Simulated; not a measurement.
**What a change does: band-structure calculation on Ge**

System: Ge (P6₃/mmc, 2 atoms in the cell).
Method of the first run: DFT, PBE, all-electron LAPW, scalar-relativistic, no spin polarisation.

Text and figures count atoms from 1; the logs count them from 0 in places.

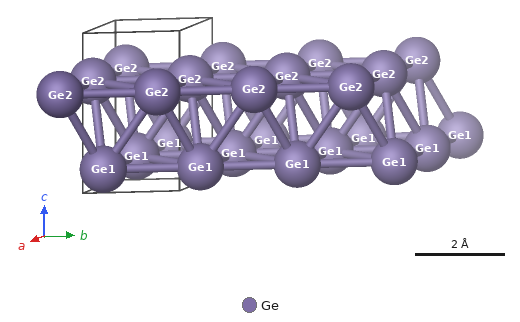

The structure as given in the input (ball-and-stick view of the cell of the calculation, repeated 3 × 4 × 1, seen slightly off an axis; atoms are numbered from 1 in the order of the input).

Input file, the first run:
```yaml
crystal:
  lattice:
    - [2.2182034482, 0.0, 0.0]
    - [-1.1091017241, 1.9210205369, 0.0]
    - [0.0, 0.0, 3.6357892159]
  atoms:
    - { symbol: Ge, position: [0.3333333333, 0.6666666667, 0.25] }
    - { symbol: Ge, position: [0.6666666667, 0.3333333333, 0.75] }
kpoints:
  mp_grid: { grid: [14, 14, 8] }
  band_path:
    path:
      - [0.0, 0.0, 0.0]
      - [0.5, 0.0, 0.0]
      - [0.3333333333, 0.3333333333, 0.0]
      - [0.0, 0.0, 0.0]
      - [0.0, 0.0, 0.5]
      - [0.5, 0.0, 0.5]
      - [0.3333333333, 0.3333333333, 0.5]
      - [0.0, 0.0, 0.5]
      - [0.5, 0.0, 0.5]
    npoints: 8
scf:
  occupations: { method: fermi_dirac, width: 0.1 }
hamiltonian:
  xc: pbe
  pseudopotentials: { kind: all_electron, lapw: { basis_error: 0.001 } }
output:
  forces: true
  stress: true
  eigenvalues: true
  populations: true
  dos: { projected: true, de: 0.2, e_range: [-14, 8] }
```

Launched with:
```bash
dft run input.yaml --threads 1 --pin off --max-ram 2048MiB --backend cpu --events-out ev --progress --plain --runs-dir out
```

Hardware: 1 thread of Arm Neoverse V1, 24 GiB of memory available, shared host.

Output, shortened to warnings, some set-up lines, iterations and results (the first run):
```
Basis set: ecut = 404.6397441359755 eV, 287 PW (Γ), exchange–correlation at level 2
Symmetry: 24 space group operations
k-points: 120 of 1568
Initial density: superposition of atomic densities (chi_scale 0.1, normalization cell)
[...]
SCF iter   1: F=—  HF=-114217.873556 eV  |F-HF|=—  |Δ(HF+E_count)|=         —  Δρ=2.33e-2  dr2=2.25e-2  ethr=5.09e-5  ⟨swp⟩=3.2  Hψ=23089  notcnv=0
SCF iter   2: F=—  HF=-114217.709886 eV  |F-HF|=—  |Δ(HF+E_count)|=   1.64e-1  Δρ=1.28e-2  dr2=8.42e-3  ethr=5.09e-5  ⟨swp⟩=2.6  Hψ=9465  notcnv=0
SCF iter   3: F=—  HF=-114217.689999 eV  |F-HF|=—  |Δ(HF+E_count)|=   1.99e-2  Δρ=6.40e-3  dr2=2.05e-3  ethr=1.91e-5  ⟨swp⟩=2.0  Hψ=9003  notcnv=0
SCF iter   4: F=—  HF=-114217.687024 eV  |F-HF|=—  |Δ(HF+E_count)|=   2.97e-3  Δρ=1.05e-3  dr2=6.49e-5  ethr=1.47e-7  ⟨swp⟩=2.0  Hψ=15622  notcnv=0
SCF iter   5: F=—  HF=-114217.687029 eV  |F-HF|=—  |Δ(HF+E_count)|=   4.31e-6  Δρ=3.52e-5  dr2=7.24e-8  ethr=1.47e-7  ⟨swp⟩=2.0  Hψ=9003  notcnv=0
SCF iter   6: F=-114217.687028 eV  HF=-114217.687028 eV  |F-HF|=3.35e-10  |Δ(HF+E_count)|=   5.72e-8  Δρ=2.57e-6  dr2=3.57e-10  ethr=1.65e-10  ⟨swp⟩=2.9  Hψ=9409  notcnv=0
SCF 1 converged in 6 iterations: F = -114217.687028 eV  dr2 = 3.57e-10
NSCF: frozen V_eff on 65 k-points
SCF converged after 6 iterations
Free energy (F): -114217.687028 eV
Harris-Foulkes:  -114217.687028 eV  (|F-HF|=3.35e-10)
Internal energy: -114217.670000 eV  (E = F + TS)
E sigma→0 (E₀):  -114217.678514 eV
Entropy (-TS):   -0.017029 eV (-8.514 meV/atom)
Fermi energy:    36.398237 eV
--- Per-component energies (eV) ---
  E_band       = -1042.237532
  E_kinetic    = 116744.485812
  E_xc         = -4363.683663
  E_electrostatic = -226598.472149  (all electrons and nuclei)
  E_smearing   = -0.017029  (= −TS)
  E_closure    = 0.000000  (closes the sum)
  E_atoms      = -114223.599835  (free atoms, spherical and without spin; not in F)
  Σ components = -114217.687028   (vs F -114217.687028, Δ=0.00e0)
  Basis errors (estimates in eV, not in F): energy 1.9e-4 per atom: plane waves 1.8e-4 (1.3e-4 summed), levels above the bands 6.7e-50, relativity 1.2e-8, radial functions 7.6e-6, core shells 3.0e-11; eigenvalues (radial functions only) 1.4e-6; not estimated: angular momenta, meshes, grids; target …
--- Forces (eV/Å), atoms counted from 1 ---
  atom   1  Ge    -0.00000000    -0.00000000     0.00000000
  atom   2  Ge    -0.00000000     0.00000000    -0.00000000
  max |Σ_I F_I| component: 7.40e-17 eV/Å
--- Stress (GPa, compression-positive) ---
      459.794920       0.000000       0.000000
        0.000000     459.794920      -0.000000
        0.000000      -0.000000     459.909595
  P = ⅓ Tr σ = 459.8331 GPa (4598.331 kbar)
--- Löwdin populations: 2 sites ---
  site symbol       q [e]
     0     Ge     31.9255
     1     Ge     31.9255
  spilling = 0.002327 (of n_electrons = 64.000000)
```

The input of the second run differs as follows (lines with − go, lines with + come):
```diff
+  algorithm: density_mixing
-  xc: pbe
+  xc: lda
-  dos: { projected: true, de: 0.2, e_range: [-14, 8] }
```

Predict how the results change.

The total energies belong to different methods, so their difference says nothing on which is more stable or more accurate. The pressure goes from 459.83 to 430.98 GPa. The functional changes from PBE to LDA. Along LDA, PBEsol, PBE and RPBE the binding weakens and the preferred volume grows, so the same cell is under more pressure with the later ones. The number of SCF iterations is the same.

Output, shortened to warnings, some set-up lines, iterations and results (the second run):
```
Basis set: ecut = 405.43541381739453 eV, 287 PW (Γ), exchange–correlation at level 2
Symmetry: 24 space group operations
k-points: 120 of 1568
Initial density: superposition of atomic densities (chi_scale 0.1, normalization cell)
[...]
SCF iter   1: F=—  HF=-114061.289788 eV  |F-HF|=—  |Δ(HF+E_count)|=         —  Δρ=2.26e-2  dr2=2.15e-2  ethr=4.86e-5  ⟨swp⟩=3.2  Hψ=23158  notcnv=0
SCF iter   2: F=—  HF=-114061.112006 eV  |F-HF|=—  |Δ(HF+E_count)|=   1.78e-1  Δρ=1.25e-2  dr2=8.33e-3  ethr=4.86e-5  ⟨swp⟩=2.6  Hψ=9454  notcnv=0
SCF iter   3: F=—  HF=-114061.088973 eV  |F-HF|=—  |Δ(HF+E_count)|=   2.30e-2  Δρ=6.37e-3  dr2=2.08e-3  ethr=1.89e-5  ⟨swp⟩=2.0  Hψ=9005  notcnv=0
SCF iter   4: F=—  HF=-114061.085015 eV  |F-HF|=—  |Δ(HF+E_count)|=   3.96e-3  Δρ=9.91e-4  dr2=5.86e-5  ethr=1.33e-7  ⟨swp⟩=2.0  Hψ=15620  notcnv=0
SCF iter   5: F=—  HF=-114061.085004 eV  |F-HF|=—  |Δ(HF+E_count)|=   1.16e-5  Δρ=2.96e-5  dr2=5.05e-8  ethr=1.33e-7  ⟨swp⟩=2.0  Hψ=9005  notcnv=0
SCF iter   6: F=-114061.085003 eV  HF=-114061.085003 eV  |F-HF|=5.82e-11  |Δ(HF+E_count)|=   1.04e-7  Δρ=2.45e-6  dr2=2.89e-10  ethr=1.15e-10  ⟨swp⟩=2.8  Hψ=9356  notcnv=0
SCF 1 converged in 6 iterations: F = -114061.085003 eV  dr2 = 2.89e-10
NSCF: frozen V_eff on 65 k-points
SCF converged after 6 iterations
Free energy (F): -114061.085003 eV
Harris-Foulkes:  -114061.085003 eV  (|F-HF|=5.82e-11)
Internal energy: -114061.068680 eV  (E = F + TS)
E sigma→0 (E₀):  -114061.076842 eV
Entropy (-TS):   -0.016323 eV (-8.162 meV/atom)
Fermi energy:    36.017736 eV
--- Per-component energies (eV) ---
  E_band       = -1052.076153
  E_kinetic    = 116534.011661
  E_xc         = -4203.722150
  E_electrostatic = -226391.358191  (all electrons and nuclei)
  E_smearing   = -0.016323  (= −TS)
  E_closure    = 0.000000  (closes the sum)
  E_atoms      = -114063.943511  (free atoms, spherical and without spin; not in F)
  Σ components = -114061.085003   (vs F -114061.085003, Δ=0.00e0)
  Basis errors (estimates in eV, not in F): energy 1.9e-4 per atom: plane waves 1.8e-4 (1.3e-4 summed), levels above the bands 2.5e-50, relativity 8.9e-9, radial functions 5.9e-6, core shells 3.1e-11; eigenvalues (radial functions only) 1.4e-6; not estimated: angular momenta, meshes, grids; target …
--- Forces (eV/Å), atoms counted from 1 ---
  atom   1  Ge    -0.00000000    -0.00000000     0.00000000
  atom   2  Ge     0.00000000     0.00000000    -0.00000000
  max |Σ_I F_I| component: 0.00e0 eV/Å
--- Stress (GPa, compression-positive) ---
      431.526625       0.000000       0.000000
        0.000000     431.526625      -0.000000
        0.000000      -0.000000     429.884492
  P = ⅓ Tr σ = 430.9792 GPa (4309.792 kbar)
--- Löwdin populations: 2 sites ---
  site symbol       q [e]
     0     Ge     31.9297
     1     Ge     31.9297
  spilling = 0.002196 (of n_electrons = 64.000000)
```

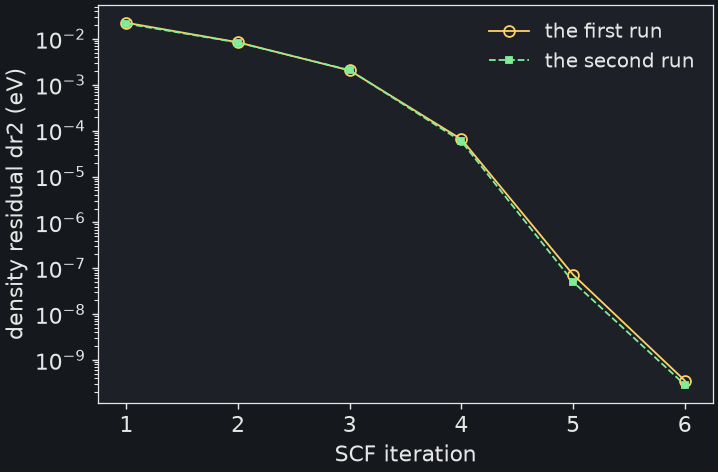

Convergence of the two runs: density residual dr2 against the SCF iteration. The first run takes 6 iterations in all, and the second run takes 6.

The two runs side by side:

```tsv
quantity	the first run	the second run
outcome	converged	converged
free energy per atom (eV)	−57108.8435	−57030.5425
energy per atom, smearing taken to zero (eV)	−57108.8393	−57030.5384
pressure (GPa)	459.83	430.98
largest force (eV/Å)	0.000	0.000
SCF iterations	6	6
irreducible k-points	120	120
plane waves at Γ	287	287
wall time (shared host)	31 s	31 s
```

For the first run: The cell is under a pressure of 460 GPa at this level, so it is not at its volume of zero pressure. For the second run: The cell is under a pressure of 431 GPa at this level, so it is not at its volume of zero pressure.
